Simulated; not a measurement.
CuNi$_{2}$

The calculation's input:

```
crystal:
  lattice:
    - [2.5034555798, 0.0, 0.0]
    - [-1.2517277899, 2.1680561294, 0.0]
    - [0.0, 0.0, 12.4114990383]
  atoms:
    - { symbol: Cu, position: [0.3333333333, 0.6666666667, 0.0860032061] }
    - { symbol: Cu, position: [0.6666666667, 0.3333333333, 0.9139967939] }
    - { symbol: Ni, position: [0.3333333333, 0.6666666667, 0.7452171251], spin: 0.53 }
    - { symbol: Ni, position: [0.3333333333, 0.6666666667, 0.4181902465], spin: 0.73 }
    - { symbol: Ni, position: [0.6666666667, 0.3333333333, 0.2547828749], spin: 0.53 }
    - { symbol: Ni, position: [0.6666666667, 0.3333333333, 0.5818097535], spin: 0.73 }
basis:
  ecutwfc: 420
kpoints:
  mp_grid: { grid: [18, 18, 4] }
  band_path:
    path:
      - [[0.0, 0.0, 0.0], [0.5, 0.0, 0.0], [0.33333333, 0.33333333, 0.0], [0.0, 0.0, 0.0], [0.0, 0.0, 0.5], [0.5, 0.0, 0.5], [0.33333333, 0.33333333, 0.5], [0.0, 0.0, 0.5]]
      - [[0.5, 0.0, 0.5], [0.5, 0.0, 0.0]]
      - [[0.33333333, 0.33333333, 0.5], [0.33333333, 0.33333333, 0.0]]
    npoints: 14
hamiltonian:
  xc: pbesol
scf:
  occupations: { method: gaussian, width: 0.1 }
  n_extra_bands: 15
output:
  forces: true
  stress: true
  eigenvalues: true
  populations: true
  dos: { projected: true, de: 0.02, nscf_kmesh: { grid: [22, 22, 5] } }
  bader: true
  write_density: true
  write_potential: true
  elf: true
  volumetric_format: npy
magnetization:
  spin_polarized: true
```

Launched as:

```sh
dft run input.yaml --threads 1 --pin off --max-ram 2560MiB --backend cpu --events-out ev --progress --plain --runs-dir out
```

Below, planes, directions and counts refer to the conventional cell (a = 2.50 Å, b = 2.50 Å, c = 12.41 Å, α = 90.00°, β = 90.00°, γ = 120.00°).

Space group P-3m1; a structure generated by program, which may or may not match a known phase; computed pressure about −9 GPa in this cell; spin-polarised.

Theory: DFT PBEsol, scalar-relativistic, plane waves, PAW.

Core electrons are frozen (PAW), and the valence fields are smoothed inside the atomic spheres.

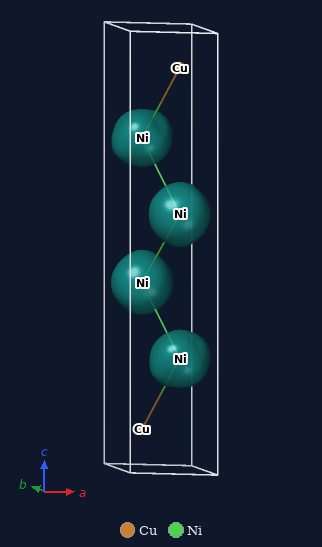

Figure 1. Isosurface of the magnetisation density (up minus down) at +0.02 e/Å³ (teal), seen slightly off an axis. Sticks mark near contacts.

> Where is the spin, and how is it ordered?

The largest spin moments sit on Ni: +0.7 μB (×2) and +0.5 μB (×2) in one cell of 6 atoms: parallel main moments (a ferromagnetic arrangement) in this solution. The cell of the calculation (6 atoms) carries 2.1 μB of net spin moment.

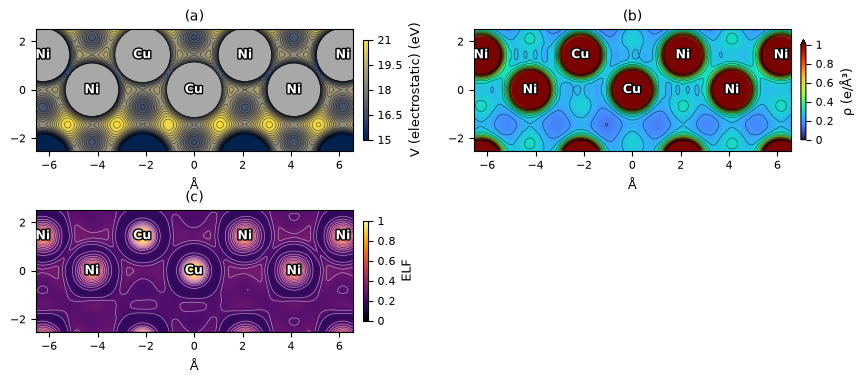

Figure 2. (a) electrostatic potential (local pseudopotential plus Hartree) felt by an electron; (b) valence electron density; (c) ELF on the (110) plane of the conventional cell. Grey discs cover the atomic cores in the potential map.

> What do the fields say about this system?

The plane passes through Cu and Ni nuclei.
Ni–Ni (2.49 Å): the density is about 0.32 e/Å³ at the midpoint; the ELF is about 0.25 at the midpoint; no localised pair shows between them.
Cu–Ni (2.55 Å): ρ at the midpoint is about 0.28 e/Å³; the ELF is about 0.25 at the midpoint; no shared electron pair shows on this line.
Cu–Cu (2.58 Å): the density is about 0.26 e/Å³ at the midpoint; the ELF is about 0.20 at the midpoint (no shared electron pair shows on this line).
Between the atoms the lowest density in this plane is 0.15 e/Å³.
The features right at Cu and Ni lie inside the PAW spheres, where the map follows smoothed inner orbitals and isn't to be read closely.
Outside the cores the potential energy rises away from the atoms and is highest about 1.7 Å from the nearest atoms; its zero is arbitrary.

> Which way does charge flow, and how much by Bader's partition?

Very little charge moves. Bader charges: Cu +0.02 and Ni −0.01 e.

> Metal or insulator at this level of theory?

It is gapless in this calculation (a metal or semimetal).

Timing: the PBEsol single point behind this (6 atoms in its input) took 12 min on one thread of Intel Xeon at 2.5 GHz (Skylake/Cascade Lake), with a peak memory of 1.1 GiB. The host was shared, and the program was a development build.
